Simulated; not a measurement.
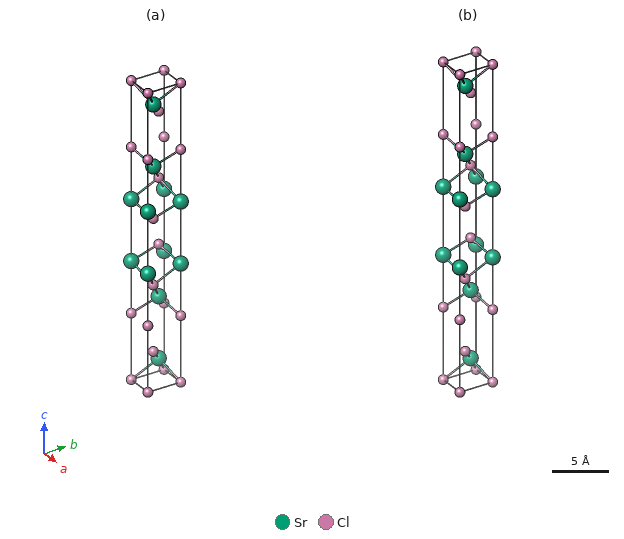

The structure of solid Sr2Cl3 (built on the tetradymite_166 type) before (left) and after (right) a relaxation, at one scale.

Style: ball-and-stick. Shown: the conventional cell (3 times the calculation's cell), slightly off an axis. Lengths and directions refer to the drawn axes.

Case: tetradymite type (R-3m, No. 166).

These are results of DFT PBE, scalar-relativistic, plane waves, PAW, not measurements. Settings: plane-wave cutoff 420 eV; k-point mesh 12 × 12 × 12; occupations gaussian; smearing width 0.1 eV; no spin polarisation; cell and atoms relaxed; force threshold 0.01 eV/Å; at most 80 steps.

Question: What changed between the two?

Answer: The largest moves relative to the cell, 0.18 Å, are those of Cl atoms. By element the largest moves are Cl 0.18 Å, Sr 0.11 Å. The drawn cell changes as follows: a = b 4.499 → 4.495 Å (−0.1 %), c 27.712 → 29.433 Å (+6.2 %); the volume changes by +6.0 %. The space group stays R-3m (No. 166). The energy falls by 1.8 meV per atom in 7 accepted moves (9 points after the start). Largest force component: 0.019 eV/Å at the start, 0.0018 eV/Å at the end. The pressure goes from 0.13 to 0.01 GPa. The line search rejected the trial step at point 3 of the run, counted from 0. The SCF was repeated once at an unchanged geometry on a basis and grid sized afresh for the cell, which shifted the energy by 0.1 meV per atom at most.

Limits of the set-up: an odd number of electrons was run without spin polarisation, which fails if the electron would localise.

Cost: the PBE cell relaxation behind this (5 atoms in its input) took 3.7 min of wall time on one thread of Intel Xeon 6975P-C (Granite Rapids), with a peak memory of 0.9 GiB. Launch command: `dft run input.yaml --threads 1 --pin off --max-ram 2560MiB --backend cpu --events-out ev --progress --plain --runs-dir out`. The host was shared, and the program was a development build.
